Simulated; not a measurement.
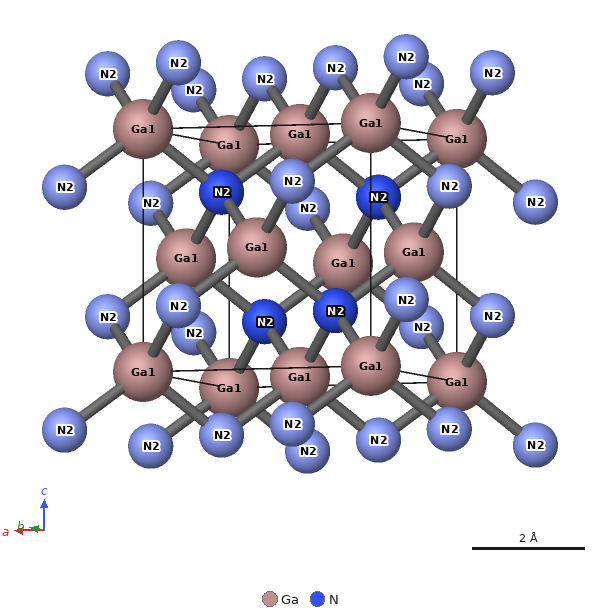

Figure 1. The structure as given in the input (ball-and-stick view of the cell 4 times as large as that of the calculation, set on its symmetry axes, seen at an oblique angle; neighbours outside the cell are drawn fainter; atoms are numbered from 1 in the order of the input).

## Band-structure calculation of GaN

System: GaN (F-43m, 2 atoms in the cell).
Method: DFT, PBE, plane waves, PAW, no spin polarisation.

The structure was built on a prototype by a generator. The geometry comes from this level: r2SCAN (a point of a series of strains). It belongs to a series of runs on one base structure; here: hydrostatic strain -3.0%. Figures and captions count atoms from 1; the log counts them from 0 in places.

## What the program printed
```
scf.n_extra_bands = 4 over 9 filled bands (N_el = 18.0): the run solves 13 bands
Engine: dft, x86_64-unknown-linux-gnu
Pseudopotentials: kind: paw
Pseudopotential: Ga, paw, valence charge 13, recommended cutoff 420 eV (normal), Ga.paw
Pseudopotential: N, paw, valence charge 5, recommended cutoff 420 eV (normal), N.paw
Functional definition: PBE
  parameter kappa = 0.804
  parameter beta = 0.06672455060314922
  exchange = pbe_x(kappa = kappa, mu = beta*pi^2/3)
  correlation = pbe_c(beta = beta)
Crystal: 2 atoms, lattice volume = 20.763 Å³
Basis set: ecut = 420 eV, 411 PW (Γ), exchange–correlation on 48×48×48 points (8 copies of the dense FFT grid, shifted against one another)
Bands: 13, of which v1, the nominal top of the filled ones, is band 9 counted from 1 (8 counted from 0)
Symmetry: 24 space group operations
Space group: F-43m (ITA 216), of the structure as read, at distance tolerance 2.7e-5 Å
k-points: 47 of 1000 (time reversal used)
Non-local potential: Ga, projectors of the file, l = 0: 2, l = 1: 2, l = 2: 3, l = 3: 1
Non-local potential: N, projectors of the file, l = 0: 2, l = 1: 2, l = 2: 1
PAW form: soft (Blöchl's): semilocal exchange-correlation on the pseudo side does not see the compensation charge
PAW one-centre angular grid: Ga, 590 points (default); XC on 64 Gauss nodes
PAW one-centre angular grid: N, 110 points (default); XC on 64 Gauss nodes
Initial density: superposition of atomic densities (neutral atoms: chi_scale 0, normalization atom), corrected by the library's trained network
Initial wavefunctions: pseudopotential atomic-orbital guess
Functional: x = pbe(κ = 0.804, μ = 0.2195149727645171), c = pbe(β = 0.06672455060314922)
SCF iter   1: F=—  HF=-4167.689548 eV  |F-HF|=—  |Δ(HF+E_count)|=         —  Δρ=9.61e-4  dr2=9.84e-5  ethr=1.77e-3  ⟨swp⟩=5.1  Hψ=3317  notcnv=0
preconditioner: auto → none  [insulator: Δε(μ)=2.340 eV  Ē_g=19.540 eV  σ=0.020 eV  W_gap=1.00  n_scr=8 (ndim 8)  ℏωp=34.6 eV  f_vac=0.000  D(μ)=0.00/eV (n_scr^D=0)  ε∞_Penn≈4.1]
SCF iter   2: F=—  HF=-4167.689809 eV  |F-HF|=—  |Δ(HF+E_count)|=   2.61e-4  Δρ=4.18e-4  dr2=1.64e-5  ethr=5.47e-7  ⟨swp⟩=2.1  Hψ=1444  notcnv=0
SCF iter   3: F=—  HF=-4167.689860 eV  |F-HF|=—  |Δ(HF+E_count)|=   5.08e-5  Δρ=1.58e-4  dr2=2.69e-6  ethr=9.10e-8  ⟨swp⟩=2.0  Hψ=1005  notcnv=0
iter 4 did not close the SCF: its close was put off for the readings that it lacked (scf_convergence_deferred on its scf_iter line)
SCF iter   4: F=-4167.689868 eV  HF=-4167.689868 eV  |F-HF|=9.87e-8  |Δ(HF+E_count)|=   7.77e-6  Δρ=2.68e-5  dr2=7.92e-8  ethr=1.49e-8  ⟨swp⟩=2.0  Hψ=1034  notcnv=0
iter 5 did not close the SCF: its close was put off for the readings that it lacked (scf_convergence_deferred on its scf_iter line)
SCF iter   5: F=-4167.689868 eV  HF=-4167.689868 eV  |F-HF|=6.10e-9  |Δ(HF+E_count)|=   1.60e-7  Δρ=1.00e-5  dr2=7.46e-9  ethr=4.40e-10  ⟨swp⟩=2.0  Hψ=1028  notcnv=0
SCF iter   6: F=-4167.689868 eV  HF=-4167.689868 eV  |F-HF|=3.64e-11  |Δ(HF+E_count)|=   7.02e-9  Δρ=3.09e-7  dr2=3.26e-12  ethr=4.14e-11  ⟨swp⟩=4.5  Hψ=3032  notcnv=0
SCF 1 converged in 6 iterations: F = -4167.689868 eV  dr2 = 3.26e-12
  greatest PAW one-centre occupation: 0.995 electrons in one spin orbital (limit 2), on the Ga atom at site 0 (counted from 0), in its partial waves of l = 2
```

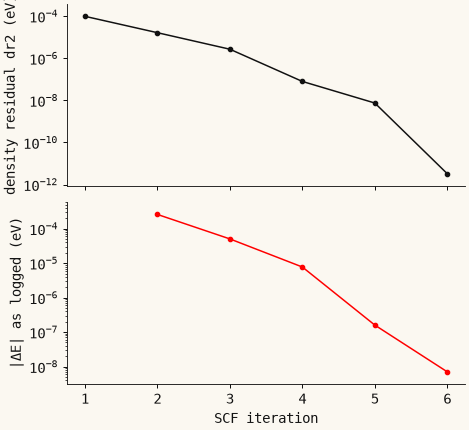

Figure 2. Convergence of the self-consistent field: density residual dr2 and size of the energy change against the SCF iteration. The residual falls at every step.

```
NSCF: frozen V_eff on 6 k-points
SCF converged after 6 iterations
Free energy (F): -4167.689868 eV
Harris-Foulkes:  -4167.689868 eV  (|F-HF|=3.64e-11)
Internal energy: -4167.689868 eV  (E = F + TS)
E sigma→0 (E₀):  -4167.689868 eV
Fermi energy:    12.394249 eV
--- Per-component energies (eV) ---
  E_band       = 18.949872
  E_kinetic    = 251.434699
  E_local      = -1872.580652  (includes V_loc(G=0)·N_el)
  E_nonlocal   = 474.629484
  E_hartree    = 868.936479
  E_xc         = -130.394440
  E_vxc        = -136.248291  (∫ρ·V_xc dr)
  E_paw        = -2119.874842  (= ΣΔE_a)
  E_vpaw       = -436.158170  (= ΣTr[D̂ρ^β])
  E_aug_tail   = -0.000157  (compensation charges beyond the density's cutoff)
  E_ewald      = -1639.840438
  E_smearing   = -0.000000  (= −TS)
  E_closure    = 0.000000  (closes the sum)
  Σ components = -4167.689868   (vs F -4167.689868, Δ=0.00e0)
--- Forces (eV/Å), atoms counted from 1 ---
  atom   1  Ga     0.00000000     0.00000000     0.00000000
  atom   2  N     -0.00000000     0.00000000    -0.00000000
  max |Σ_I F_I| component: 7.40e-17 eV/Å
--- Stress (GPa, compression-positive) ---
       28.286695      -0.000000       0.000000
       -0.000000      28.286695       0.000000
       -0.000000       0.000000      28.286695
  P = ⅓ Tr σ = 28.2867 GPa (282.867 kbar)
--- Band table (eV; the first three rows and the last of 47) ---
  k-point 0: bands = ["-5.6002", "-2.4104", "-2.4104", "-2.4104", "-1.9826", "-1.9826", "11.2137", "11.2137", "11.2137", "13.5525", "22.1434", "22.1434", "22.1434"]
  k-point 1: bands = ["-5.4693", "-2.3926", "-2.3926", "-2.3773", "-1.9845", "-1.9845", "10.1404", "11.0932", "11.0932", "14.3463", "21.6415", "22.3263", "22.3263"]
  k-point 2: bands = ["-5.1289", "-2.3512", "-2.3512", "-2.2286", "-1.9834", "-1.9834", "8.2064", "10.7962", "10.7962", "15.4480", "20.8339", "22.6017", "22.6017"]
  k-point 46: bands = ["-4.1504", "-2.2425", "-2.1609", "-1.9900", "-1.9503", "0.0602", "5.0676", "7.1560", "7.1904", "17.2192", "20.3378", "22.7221", "22.8768"]
```

## File bands.tsv
```
# k_distance	band_0	band_1	band_2	band_3	band_4	band_5	band_6	band_7	band_8	band_9	band_10	band_11	band_12
# fermi_ev = 12.394249
# lock_threshold_ev = 1e-6
# [0, 0, 0] at k_distance = 0.000000
# [-0.5, -0.5, 0] at k_distance = 1.440117
# [-0.375, -0.375, 0.25] at k_distance = 1.949276
# [-0.375, 0, 0.375] at k_distance = 2.831164
# [0, 0, 0.5] at k_distance = 3.713052
# [-0.5, -0.25, 0.25] at k_distance = 4.731368
# levels_relative_to = fermi_ev
# free_energy_ev = -4167.689868
# largest_residual_norms_ev = 2.434e-4 3.913e-4 6.710e-4 5.385e-4 4.887e-4 6.466e-4 3.063e-4 3.422e-4 4.756e-4 8.258e-4 7.108e-4 9.407e-4 8.409e-4
0.000000	-17.994473	-14.804686	-14.804686	-14.804686	-14.376800	-14.376800	-1.180559	-1.180559	-1.180559	1.158267	9.749102	9.749102	9.749102
1.440117	-16.543346	-14.718379	-14.401056	-14.401056	-14.277833	-12.691890	-7.722521	-4.245242	-4.245242	2.195111	6.048617	11.249851	13.818905
1.949276	-16.562613	-14.668231	-14.466121	-14.461327	-14.328056	-12.445044	-7.467258	-5.973324	-3.642518	3.968725	7.466365	10.555379	12.481630
2.831164	-16.562613	-14.668231	-14.466121	-14.461327	-14.328056	-12.445044	-7.467258	-5.973324	-3.642518	3.968725	7.466365	10.555379	12.481630
3.713052	-16.794421	-14.689485	-14.689485	-14.316277	-14.316277	-13.101196	-8.892155	-2.277731	-2.277731	4.131475	8.018870	9.683651	9.683651
4.731368	-16.544818	-14.626633	-14.569117	-14.369984	-14.365618	-12.296791	-7.266506	-5.329061	-5.317553	5.228069	8.216414	9.855501	10.330547
```

## File v_z.tsv
```
# z_ang	v_es[eV]	v_tot[eV]
# format = dft-planar-average/11
# xc	pbe
# density_cutoff_ev	1680
# datasets	Ga=:simpson_from_first_knot:soft	N=:simpson_from_first_knot:soft
# lattice	0.000000000	2.181483972	2.181483972
# lattice	2.181483972	0.000000000	2.181483972
# lattice	2.181483972	2.181483972	0.000000000
# sites	2
# site	31	0.000000000	0.000000000	0.000000000
# site	7	1.090741986	1.090741986	1.090741986
0.000000	3.262313e0	-1.009075e1
0.128545	2.157005e0	-1.162347e1
0.257090	9.451671e-1	-1.309598e1
0.385636	-1.165202e-1	-1.423551e1
0.514181	-7.599557e-1	-1.477182e1
0.642726	-7.509124e-1	-1.447846e1
0.771271	4.841227e-2	-1.326898e1
0.899816	1.632696e0	-1.119295e1
1.028361	3.813606e0	-8.448840e0
1.156907	6.239239e0	-5.398510e0
1.285452	8.539244e0	-2.428217e0
1.413997	1.047890e1	1.899516e-1
1.542542	1.186837e1	2.213295e0
1.671087	1.252414e1	3.408198e0
1.799632	1.245956e1	3.706168e0
1.928178	1.185456e1	3.245029e0
2.056723	1.081320e1	2.202009e0
2.185268	9.496491e0	7.378281e-1
2.313813	8.160538e0	-1.028682e0
2.442358	6.975497e0	-2.922922e0
2.570904	6.007553e0	-4.692888e0
2.699449	5.239314e0	-6.233222e0
2.827994	4.647500e0	-7.535623e0
2.956539	4.079047e0	-8.732328e0
```

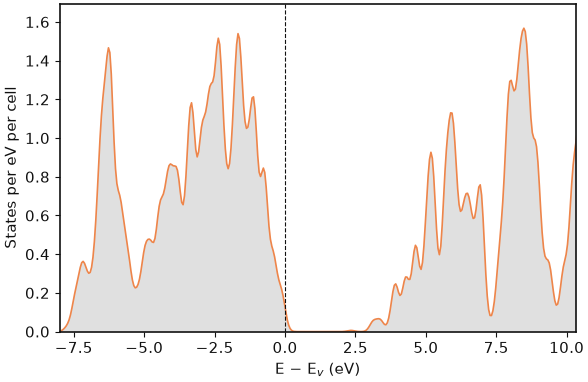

Figure 3. Density of states (the curve is built from the levels of the k mesh with Gaussians 0.3 eV wide, which also blur the band edges), with energies from the valence-band top. There is a gap of 2.34 eV on the k-point mesh. Small ripples come from the finite k-point mesh.

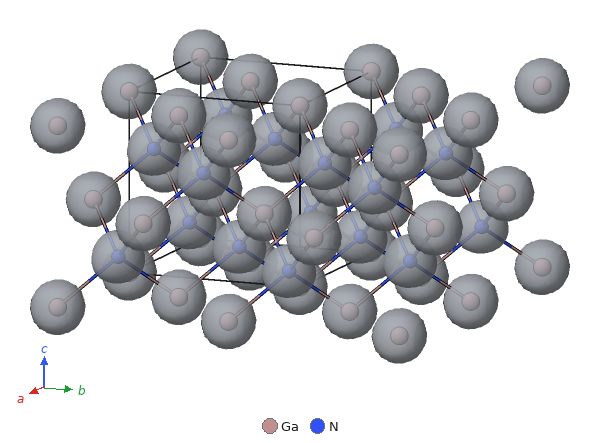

Figure 4. Isosurface of the valence pseudo-density at 1.5 e/Å³ (grey), seen slightly off an axis. Sticks mark near contacts. The outline is the cell set on symmetry axes. At this value the density breaks into separate islands; it holds about 65 % of the electrons treated as valence (semicore included). It is pinched off along the Ga–N (1.89 Å) contacts. On the grid the lowest density along these lines, outside the cores, is 0.81 e/Å³ (Ga–N, 1.89 Å). The fields are those of the smooth PAW valence density.

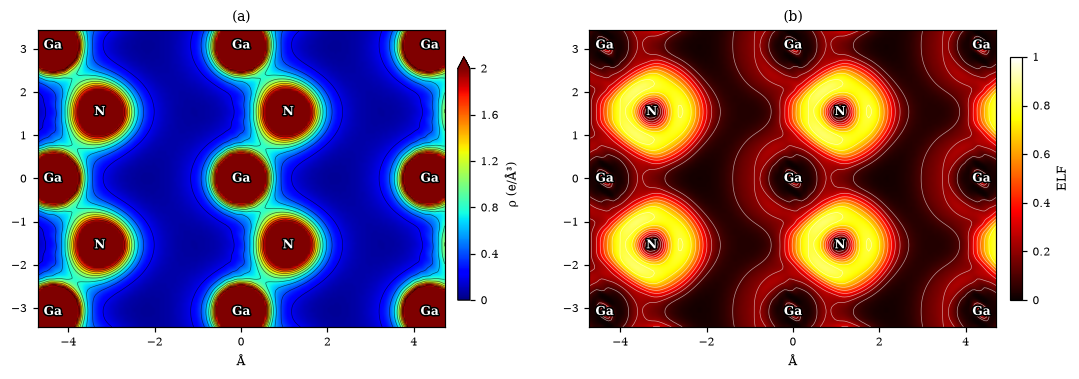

Figure 5. (a) valence electron density; (b) electron localisation function on the (011) plane of the conventional cell. Atoms in the plane: Ga and N. Ga–N (1.89 Å): ρ is about 0.83 e/Å³ halfway; the ELF is about 0.50 at the midpoint. Away from the nuclei the density in this plane falls to 0.04 e/Å³ at its lowest.

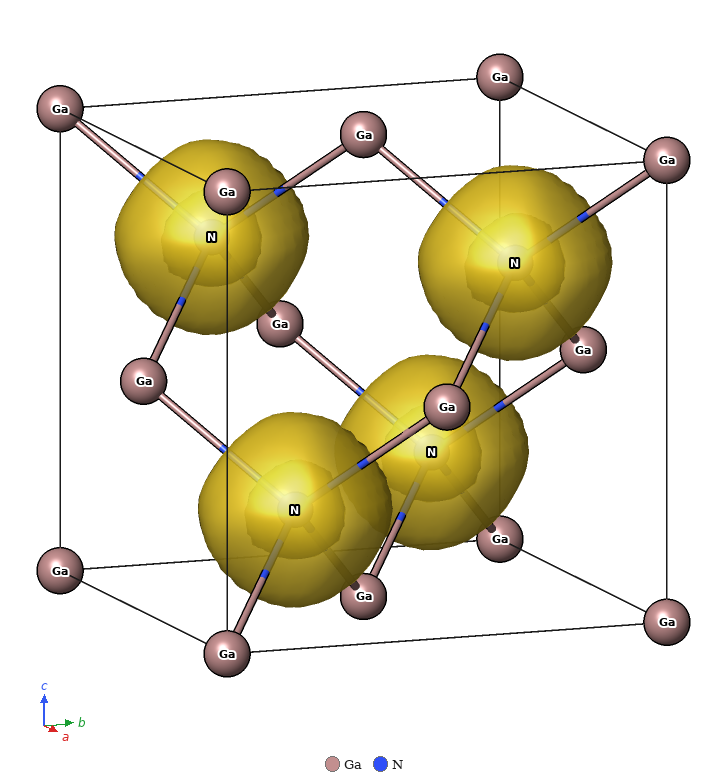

Figure 6. Isosurface of the electron localisation function at 0.7 (yellow), seen slightly off an axis. Only the valence region is drawn (cores and ρ < 0.01 e/Å³ removed). Sticks mark near contacts. The outline is the cell set on symmetry axes. Along the contacts the grid gives the following. Ga–N (1.89 Å): the ELF is about 0.50 at the midpoint.

This output came from the following input.

## Input
```yaml
crystal:
  lattice:
    - [0.0, 2.1814839722, 2.1814839722]
    - [2.1814839722, 0.0, 2.1814839722]
    - [2.1814839722, 2.1814839722, 0.0]
  atoms:
    - { symbol: Ga, position: [0.0, 0.0, 0.0] }
    - { symbol: "N", position: [0.25, 0.25, 0.25] }
kpoints:
  mp_grid: { grid: [10, 10, 10] }
  band_path:
    path:
      - [0.0, 0.0, 0.0]
      - [-0.5, -0.5, 0.0]
      - [-0.375, -0.375, 0.25]
      - [-0.375, 0.0, 0.375]
      - [0.0, 0.0, 0.5]
      - [-0.5, -0.25, 0.25]
    npoints: 1
hamiltonian:
  xc: pbe
scf:
  occupations: { method: fermi_dirac, width: 0.02 }
  n_extra_bands: 4
output:
  forces: true
  stress: true
  eigenvalues: true
  write_density: true
  write_potential: true
  elf: true
  volumetric_format: npy
```

Command:
```bash
dft run input.yaml --threads 4 --pin off --max-ram 4608MiB --backend cpu --events-out ev --progress --plain --runs-dir out
```

## Results in brief

- outcome: converged
- space group (tolerance 0.01 Å): F-43m (216)
- electrons treated: 18
- free energy: −4167.6899 eV
- Fermi energy: 12.394 eV
- gap on the k-point mesh: 2.34 eV
- pressure: 28.29 GPa
- largest force (length of the vector): under 0.001 eV/Å
- hardware: 4 threads of Intel Xeon @ 2.50GHz (Skylake/Cascade Lake), 12 GiB of memory available, shared host
- wall time: 1.1 s (CPU time 3.1 s)
- peak memory: 0.36 GiB

## Remarks

The cell is under a pressure of 28 GPa at this level, so it is not at its equilibrium volume.
